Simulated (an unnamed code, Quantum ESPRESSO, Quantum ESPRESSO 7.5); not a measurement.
## 2 layers of MgO(001) between V(100) leads: ballistic transmission

Aim: the zero-bias transmission with pwcond for this junction: 2 layers of MgO(001) between V(100) leads.

Calculated with Quantum ESPRESSO 7.5; plane-wave DFT, PBE, GBRV ultrasoft pseudopotentials (cross-check by the unnamed code with PAW datasets).

### Step 1. The starting structure

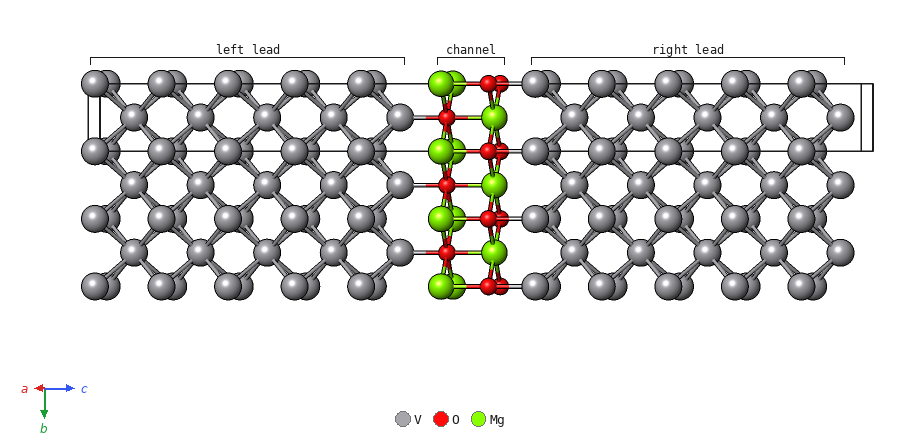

Start, viewed from the side, with the c axis across the page; vanadium grey, oxygen red, magnesium green. 1×3×1 cells are drawn. Some periodic images of atoms are drawn too.

The cell holds 24 atoms: 20 V, 2 O and 2 Mg. Its edges and angles: a = 2.990 Å, b = 2.990 Å, c = 34.735 Å, α = 90.0°, β = 90.0°, γ = 90.0°. It derives from MgO. Regions: left lead, 10 atoms (10 V); channel, 4 atoms (2 O and 2 Mg); right lead, 10 atoms (10 V). The structure is stacked along c, and the current runs across the ab planes.

This run has no spin polarisation, although V can carry a moment. A spin-polarised state was not tried and may lie lower.

### Step 2. Self-consistent run

One periodic cell holds a stretch of lead, the junction and more lead; the atoms stay as built.

The input, scf.in:

```
&control
  prefix = 'scf'
  outdir = './out'
  pseudo_dir = './pseudo'
  calculation = 'scf'
  tprnfor = .true.
/
&system
  ibrav = 0
  nat = 24
  ntyp = 3
  ecutwfc = 40
  ecutrho = 200
  occupations = 'smearing'
  smearing = 'mv'
  degauss = 0.01
/
&electrons
  conv_thr = 1e-07
  mixing_beta = 0.25
  electron_maxstep = 120
  mixing_mode = 'local-TF'
/
ATOMIC_SPECIES
  V   50.9415  v_pbe_v1.4.uspp.F.UPF
  O   15.9990  o_pbe_v1.2.uspp.F.UPF
  Mg  24.3050  mg_pbe_v1.4.uspp.F.UPF
CELL_PARAMETERS angstrom
  2.99000000000000 0.00000000000000 0.00000000000000
  0.00000000000000 2.99000000000000 0.00000000000000
  0.00000000000000 0.00000000000000 34.73500000000000
ATOMIC_POSITIONS crystal
  V   0.000000000000 0.000000000000 0.000000000000
  V   0.500000000000 0.500000000000 0.043040161221
  V   0.000000000000 0.000000000000 0.086080322441
  V   0.500000000000 0.500000000000 0.129120483662
  V   0.000000000000 0.000000000000 0.172160644883
  V   0.500000000000 0.500000000000 0.215200806103
  V   0.000000000000 0.000000000000 0.258240967324
  V   0.500000000000 0.500000000000 0.301281128545
  V   0.000000000000 0.000000000000 0.344321289765
  V   0.500000000000 0.500000000000 0.387361450986
  O   0.500000000000 0.500000000000 0.447819202533
  Mg  0.000000000000 0.000000000000 0.447819202533
  O   0.000000000000 0.000000000000 0.509140636246
  Mg  0.500000000000 0.500000000000 0.509140636246
  V   0.000000000000 0.000000000000 0.569598387793
  V   0.500000000000 0.500000000000 0.612638549014
  V   0.000000000000 0.000000000000 0.655678710235
  V   0.500000000000 0.500000000000 0.698718871455
  V   0.000000000000 0.000000000000 0.741759032676
  V   0.500000000000 0.500000000000 0.784799193897
  V   0.000000000000 0.000000000000 0.827839355117
  V   0.500000000000 0.500000000000 0.870879516338
  V   0.000000000000 0.000000000000 0.913919677559
  V   0.500000000000 0.500000000000 0.956959838779
K_POINTS automatic
  8 8 1 0 0 0
```

On the command line:

```sh
> OMP_NUM_THREADS=1 mpirun -n 4 pw.x -nk 4 -in scf.in > scf.out
```

The program printed:

```text
Program PWSCF v.7.5 starts
[citation notice left out]

     Parallel version (MPI & OpenMP), running on       4 processor cores
     Number of MPI processes:                 4
     Threads/MPI process:                     1

     MPI processes distributed on     1 nodes
[...]
Current dimensions of program PWSCF are:
     Max number of different atomic species (ntypx) = 10
     Max number of k-points (npk) =  40000
     Max angular momentum in pseudopotentials (lmaxx) =  4
     Message from routine setup:
     using ibrav=0 with symmetry is DISCOURAGED, use correct ibrav instead

     K-points division:     npool     =       4
     Subspace diagonalization in iterative solution of the eigenvalue problem:
     a serial algorithm will be used

     G-vector sticks info
     --------------------
     sticks:   dense  smooth     PW     G-vecs:    dense   smooth      PW
     Sum         505     405    129               100127    71613   12701

     Using Slab Decomposition

     bravais-lattice index     =            0
     lattice parameter (alat)  =       5.6503  a.u.
     unit-cell volume          =    2095.5898 (a.u.)^3
     number of atoms/cell      =           24
     number of atomic types    =            3
     number of electrons       =       292.00
     number of Kohn-Sham states=          175
     kinetic-energy cutoff     =      40.0000  Ry
     charge density cutoff     =     200.0000  Ry
     scf convergence threshold =      1.0E-07
     mixing beta               =       0.2500
     number of iterations used =            8  local-TF  mixing
     Exchange-correlation=  SLA  PW   PBX  PBC
                           (   1   4   3   4   0   0   0)

     celldm(1)=   5.650281  celldm(2)=   0.000000  celldm(3)=   0.000000
     celldm(4)=   0.000000  celldm(5)=   0.000000  celldm(6)=   0.000000

     crystal axes: (cart. coord. in units of alat)
               a(1) = (   1.000000   0.000000   0.000000 )
               a(2) = (   0.000000   1.000000   0.000000 )
               a(3) = (   0.000000   0.000000  11.617057 )

     reciprocal axes: (cart. coord. in units 2 pi/alat)
               b(1) = (  1.000000  0.000000  0.000000 )
               b(2) = (  0.000000  1.000000  0.000000 )
               b(3) = (  0.000000  0.000000  0.086080 )

     PseudoPot. # 1 for V  read from file:
     ./pseudo/v_pbe_v1.4.uspp.F.UPF
     Pseudo is Ultrasoft + core correction, Zval = 13.0
     Generated by new atomic code, or converted to UPF format
     Using radial grid of  853 points,  6 beta functions with:
                l(1) =   0
                l(2) =   0
                l(3) =   1
                l(4) =   1
                l(5) =   2
                l(6) =   2
     Q(r) pseudized with  8 coefficients,  rinner =    1.100   1.100   1.100
                                                       1.100   1.100

     PseudoPot. # 2 for O  read from file:
     ./pseudo/o_pbe_v1.2.uspp.F.UPF
     Pseudo is Ultrasoft + core correction, Zval =  6.0
     Generated by new atomic code, or converted to UPF format
     Using radial grid of  737 points,  5 beta functions with:
                l(1) =   0
                l(2) =   0
                l(3) =   1
                l(4) =   1
                l(5) =   2
     Q(r) pseudized with  8 coefficients,  rinner =    0.900   0.900   0.900
                                                       0.900   0.900

     PseudoPot. # 3 for Mg read from file:
     ./pseudo/mg_pbe_v1.4.uspp.F.UPF
     Pseudo is Ultrasoft, Zval = 10.0
     Generated by new atomic code, or converted to UPF format
     Using radial grid of  821 points,  7 beta functions with:
                l(1) =   0
                l(2) =   0
                l(3) =   0
                l(4) =   1
                l(5) =   1
                l(6) =   2
                l(7) =   2
     Q(r) pseudized with  8 coefficients,  rinner =    1.200   1.200   1.200
                                                       1.200   1.200

     atomic species   valence    mass     pseudopotential
     V                13.00    50.94150     V ( 1.00)
     O                 6.00    15.99900     O ( 1.00)
     Mg               10.00    24.30500     Mg( 1.00)

      8 Sym. Ops. (no inversion) found

   Cartesian axes

     site n.     atom                  positions (alat units)
         1        V      tau(   1) = (   0.0000000   0.0000000   0.0000000  )
         2        V      tau(   2) = (   0.5000000   0.5000000   0.5000000  )
         3        V      tau(   3) = (   0.0000000   0.0000000   1.0000000  )
         4        V      tau(   4) = (   0.5000000   0.5000000   1.5000000  )
         5        V      tau(   5) = (   0.0000000   0.0000000   2.0000000  )
         6        V      tau(   6) = (   0.5000000   0.5000000   2.5000000  )
         7        V      tau(   7) = (   0.0000000   0.0000000   3.0000000  )
         8        V      tau(   8) = (   0.5000000   0.5000000   3.5000000  )
         9        V      tau(   9) = (   0.0000000   0.0000000   4.0000000  )
        10        V      tau(  10) = (   0.5000000   0.5000000   4.5000000  )
        11        O      tau(  11) = (   0.5000000   0.5000000   5.2023411  )
        12        Mg     tau(  12) = (   0.0000000   0.0000000   5.2023411  )
        13        O      tau(  13) = (   0.0000000   0.0000000   5.9147157  )
        14        Mg     tau(  14) = (   0.5000000   0.5000000   5.9147157  )
        15        V      tau(  15) = (   0.0000000   0.0000000   6.6170569  )
        16        V      tau(  16) = (   0.5000000   0.5000000   7.1170569  )
        17        V      tau(  17) = (   0.0000000   0.0000000   7.6170569  )
        18        V      tau(  18) = (   0.5000000   0.5000000   8.1170569  )
        19        V      tau(  19) = (   0.0000000   0.0000000   8.6170569  )
        20        V      tau(  20) = (   0.5000000   0.5000000   9.1170569  )
        21        V      tau(  21) = (   0.0000000   0.0000000   9.6170569  )
        22        V      tau(  22) = (   0.5000000   0.5000000  10.1170569  )
        23        V      tau(  23) = (   0.0000000   0.0000000  10.6170569  )
        24        V      tau(  24) = (   0.5000000   0.5000000  11.1170569  )

     number of k points=    15  Marzari-Vanderbilt smearing, width (Ry)=  0.0100
                       cart. coord. in units 2pi/alat
        k(    1) = (   0.0000000   0.0000000   0.0000000), wk =   0.0312500
        k(    2) = (   0.0000000   0.1250000   0.0000000), wk =   0.1250000
        k(    3) = (   0.0000000   0.2500000   0.0000000), wk =   0.1250000
[...]
-60.6253 -60.6233 -48.3612 -48.3612 -47.7524 -47.7524 -47.6760 -47.6728
   -47.6688 -47.6635 -47.6512 -47.6354 -47.6204 -47.6101 -47.5975 -47.5851
   -47.5755 -47.5640 -47.5546 -47.5472 -47.5418 -47.5417 -27.4382 -27.4361
   -27.3982 -27.3903 -27.3879 -27.3852 -22.3886 -22.3886 -22.3211 -22.3211
   -22.0973 -22.0973 -21.9696 -21.9689 -21.9511 -21.9473 -21.9212 -21.9146
   -21.8807 -21.8728 -21.8254 -21.8161 -21.7605 -21.7495 -21.6977 -21.6847
   -21.6404 -21.6001 -21.5429 -21.5403 -21.5403 -21.5083 -21.5037 -21.4979
   -21.4805 -21.4700 -21.4636 -21.4611 -21.4494 -21.4320 -21.4236 -21.4086
   -21.3928 -21.3887 -21.3689 -21.3496 -21.3471 -21.3331 -21.3134 -21.3089
   -21.2952 -21.2811 -21.2743 -21.2712 -21.2705 -21.2569 -21.2238 -21.2182
   -21.1773 -21.1742 -21.1369 -21.1358 -21.1115 -21.1104 -21.0969 -21.0958
    -4.6609  -4.3538   7.6903   7.8050   9.3040  10.0471  10.6550  10.8967
    11.7858  11.8652  11.9848  12.1329  12.2780  12.4187  12.5275  12.6244
    12.7114  12.8051  12.9119  13.0166  13.1529  13.2586  13.4099  13.5064
    13.6089  13.6197  13.6475  13.6594  14.2917  14.2989  14.3719  14.5114
    14.7390  14.9288  14.9288  14.9854  14.9862  15.0137  15.0890  15.0897
    15.2151  15.2406  15.2422  15.4411  15.4463  15.5208  15.6511  15.6763
    15.6925  15.7937  15.8125  15.8461  15.9285  15.9325  15.9635  16.0660
    16.0906  16.1239  16.1919  16.2521  16.3228  16.3750  16.3910  16.4142
    16.5931  16.6151  16.6247  16.6374  16.8591  16.9371  17.0940  17.2070
    17.2593  17.3524  17.3540  17.3812  17.3883  17.4392  17.4424  17.4751
    17.5907  17.6009  17.6902  17.7869  17.7893  17.9356  17.9788

          k = 0.0000-0.5000 0.0000 (  9020 PWs)   bands (ev):

   -60.6240 -60.6238 -48.3572 -48.3572 -47.7383 -47.7383 -47.6582 -47.6582
   -47.6116 -47.6116 -47.6077 -47.6077 -47.6047 -47.6047 -47.6007 -47.6007
   -47.5955 -47.5955 -47.5915 -47.5915 -47.5777 -47.5777 -27.4433 -27.4432
   -27.3929 -27.3928 -27.3870 -27.3868 -22.3955 -22.3955 -22.3485 -22.3485
   -22.0893 -22.0893 -22.0010 -22.0010 -21.9790 -21.9790 -21.9455 -21.9455
   -21.9017 -21.9017 -21.8427 -21.8427 -21.7729 -21.7729 -21.7026 -21.7026
   -21.6404 -21.6404 -21.5913 -21.5912 -21.4922 -21.4921 -21.4440 -21.4439
   -21.4350 -21.4350 -21.3925 -21.3925 -21.3903 -21.3903 -21.3857 -21.3856
   -21.3820 -21.3820 -21.3772 -21.3772 -21.3725 -21.3725 -21.3653 -21.3653
   -21.3593 -21.3593 -21.3162 -21.3162 -21.2684 -21.2684 -21.2213 -21.2213
   -21.1751 -21.1751 -21.1362 -21.1362 -21.1114 -21.1114 -21.0973 -21.0973
    -4.4293  -4.4292   7.4675   7.4676   9.7220   9.7221  10.7861  10.7862
    12.7134  12.7134  12.7483  12.7483  12.8120  12.8120  12.8919  12.8919
    12.9749  12.9749  13.0068  13.0068  13.0260  13.0260  13.0642  13.0642
    13.0727  13.0727  13.4751  13.4751  14.6833  14.6833  14.7831  14.7832
    14.8430  14.8430  14.9511  14.9511  15.1086  15.1086  15.2380  15.2380
    15.2498  15.2499  15.3011  15.3011  15.3185  15.3185  15.4003  15.4003
    15.5676  15.5676  15.6304  15.6304  15.8434  15.8434  15.9947  15.9947
    16.1363  16.1363  16.3068  16.3068  16.4298  16.4298  16.6332  16.6332
    16.6670  16.6670  16.8325  16.8325  16.9664  16.9664  17.0447  17.0447
    17.2487  17.2487  17.3748  17.3748  17.5090  17.5090  17.6664  17.6664
    17.7292  17.7292  17.9389  17.9389  18.0440  18.0441  18.1152

          k = 0.1250 0.1250 0.0000 (  8968 PWs)   bands (ev):

   -60.6281 -60.6236 -48.3768 -48.3768 -47.8001 -47.8001 -47.7621 -47.7498
   -47.7296 -47.7099 -47.6921 -47.6706 -47.6432 -47.6186 -47.5941 -47.5699
   -47.5491 -47.5261 -47.5041 -47.4866 -47.4774 -47.4733 -27.4196 -27.4066
   -27.4047 -27.3916 -27.3904 -27.3838 -22.3652 -22.3651 -22.1705 -22.1705
   -22.1697 -22.1697 -21.8021 -21.8001 -21.7926 -21.7842 -21.7757 -21.7602
   -21.7549 -21.7479 -21.7449 -21.7310 -21.7270 -21.7075 -21.7007 -21.6924
   -21.6636 -21.6608 -21.6284 -21.6114 -21.6015 -21.5905 -21.5603 -21.5490
   -21.5486 -21.5109 -21.5014 -21.4905 -21.4563 -21.4493 -21.4377 -21.4019
   -21.3931 -21.3901 -21.3487 -21.3426 -21.3383 -21.2968 -21.2967 -21.2951
   -21.2548 -21.2527 -21.2514 -21.2198 -21.2089 -21.1929 -21.1653 -21.1632
   -21.1430 -21.1283 -21.1257 -21.1222 -21.1129 -21.1123 -21.1043 -21.0903
    -5.1158  -4.4748   8.0944   9.0266   9.9361   9.9388  10.0392  10.0840
    10.3499  10.4019  10.6962  10.6968  10.9542  11.3747  11.7234  12.1460
    12.4958  12.8363  13.1190  13.2102  13.2534  13.2983  13.3028  13.3223
    13.3820  13.4921  13.5052  13.5125  13.6702  13.6934  13.7019  13.8412
    13.8419  13.8686  14.0899  14.3315  14.5889  14.8455  15.0877  15.3031
    15.4832  15.6290  15.7177  15.7374  15.7439  15.7473  15.7835  15.8013
    15.8504  15.8510  15.9059  15.9375  15.9548  16.0048  16.0250  16.0415
    16.0588  16.0604  16.0933  16.1573  16.1688  16.2771  16.3659  16.4729
    16.6127  16.8462  16.8535  17.0305  17.1220  17.2942  17.3024  17.3231
    17.3569  17.3660  17.4320  17.4430  17.4826  17.6027  17.6447  17.6518
    17.6956  17.8167  17.8552  17.9256  17.9291  17.9950  18.1151

[...]
the Fermi energy is    15.9022 ev

!    total energy              =   -3217.09446692 Ry
     estimated scf accuracy    <       0.00000007 Ry
     smearing contrib. (-TS)   =       0.00071781 Ry
     internal energy E=F+TS    =   -3217.09518473 Ry

     The total energy is F=E-TS. E is the sum of the following terms:
     one-electron contribution =   -1391.89787667 Ry
     hartree contribution      =     826.41509325 Ry
     xc contribution           =    -441.73492473 Ry
     ewald contribution        =   -2209.87747659 Ry

     convergence has been achieved in  38 iterations

     negative rho (up, down):  2.321E-02 0.000E+00

     Forces acting on atoms (cartesian axes, Ry/au):

     atom    1 type  1   force =     0.00000000    0.00000000   -0.00021243
     atom    2 type  1   force =     0.00000000    0.00000000    0.00064502
     atom    3 type  1   force =     0.00000000    0.00000000   -0.00000474
     atom    4 type  1   force =     0.00000000    0.00000000   -0.00161874
     atom    5 type  1   force =     0.00000000    0.00000000    0.00218016
     atom    6 type  1   force =     0.00000000    0.00000000    0.00129059
     atom    7 type  1   force =     0.00000000    0.00000000   -0.00796635
     atom    8 type  1   force =     0.00000000    0.00000000    0.01106523
     atom    9 type  1   force =     0.00000000    0.00000000    0.03932477
     atom   10 type  1   force =     0.00000000    0.00000000   -0.04808353
     atom   11 type  2   force =     0.00000000    0.00000000    0.02428116
     atom   12 type  3   force =     0.00000000    0.00000000   -0.02211842
     atom   13 type  2   force =     0.00000000    0.00000000   -0.02432695
     atom   14 type  3   force =     0.00000000    0.00000000    0.02205408
     atom   15 type  1   force =     0.00000000    0.00000000    0.04808367
     atom   16 type  1   force =     0.00000000    0.00000000   -0.03931014
     atom   17 type  1   force =     0.00000000    0.00000000   -0.01105915
     atom   18 type  1   force =     0.00000000    0.00000000    0.00798198
     atom   19 type  1   force =     0.00000000    0.00000000   -0.00127627
     atom   20 type  1   force =     0.00000000    0.00000000   -0.00217308
     atom   21 type  1   force =     0.00000000    0.00000000    0.00163493
     atom   22 type  1   force =     0.00000000    0.00000000    0.00001709
     atom   23 type  1   force =     0.00000000    0.00000000   -0.00063335
     atom   24 type  1   force =     0.00000000    0.00000000    0.00022446

     Total force =     0.101310     Total SCF correction =     0.000660

[...]
=------------------------------------------------------------------------------=
   JOB DONE.
=------------------------------------------------------------------------------=
```

The job ended after 16 min (4 MPI ranks of Arm Neoverse V1, shared host; peak memory 1.7 GiB).

This step gave:

| Property | Result |
| --- | --- |
| free energy | -43770.8001 eV |
| Fermi energy | 15.90 eV |

The program's own clock; routines nest. Time by routine:

```
     routine  wall time (s)   calls
       PWSCF          931.3       1
   electrons          916.7       1
     c_bands          810.1      38
     cegterg          754.6     152
       h_psi          373.4     806
        fftw          216.7  150714
    vloc_psi          191.6     806
      calbec          131.1     974
    sum_band          91.18      38
h_psi:calbec          89.61     806
  add_vuspsi          88.85     806
       s_psi          88.66     806
     cdiaghg          34.51     802
    init_run           9.54       1
```

The run needed 38 iterations to bring the estimated error under 1e-07 Ry; the largest force on any atom, held or free, is 1.24 eV/Å.

(Continued in part 2 of 4.)

[Logs are printed without paths, hosts, clocks, repeated set-up lines and the standing remarks that a program may print on its own settings, such as how far it seeks lower states.]

[Hosts, paths, dates, database ids (printed as entryN), source tags and the programs' standing remarks are cut or masked in the printed files.]

[Maps of the electrostatic potential energy from the unnamed code leave out the sawtooth potential of an applied field or a dipole correction, so their vacuum need not be flat; planar profiles and work functions include it.]
